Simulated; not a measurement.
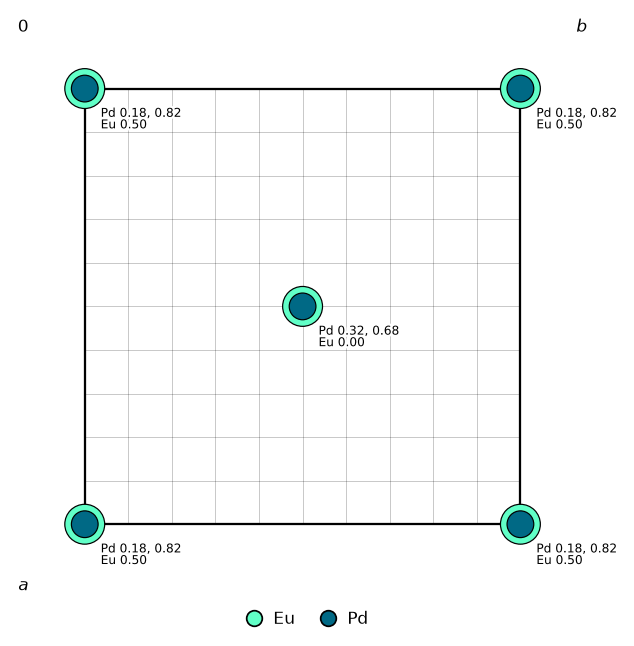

Plan of a unit cell projected along c (a down the page, b across); the numbers are heights as fractions of c, and atoms on the cell's edges are repeated. The grid marks tenths of a and b. Source: coordinates from a relaxation with the program, DFT, PAW plane waves, pbe; the starting structure was generated, so it need not be a known form of this composition. The drawing is computed from the coordinates (standard cell, symmetry found to 0.002 Å).

a = 3.632 Å, b = 3.632 Å, c = 9.344 Å, α = 90.00°, β = 90.00°, γ = 90.00°.

### What does the cell contain?

2 Eu, 4 Pd: EuPd2, Z = 2.

### Which space group?

No. 139, I4/mmm, body-centred tetragonal.

### Give the independent sites, coordinates to two places.

```tsv
atom	site	symmetry	x	y	z
Eu	2b	4/mmm	0.50	0.50	0.00
Pd	4e	4mm	0.50	0.50	0.32
```

The run behind this (6 atoms in its input) needed 8.2 min of wall time on 2 threads of Intel Xeon Platinum 8175M (Skylake/Cascade Lake). The host was shared with other jobs. The program was a development build.
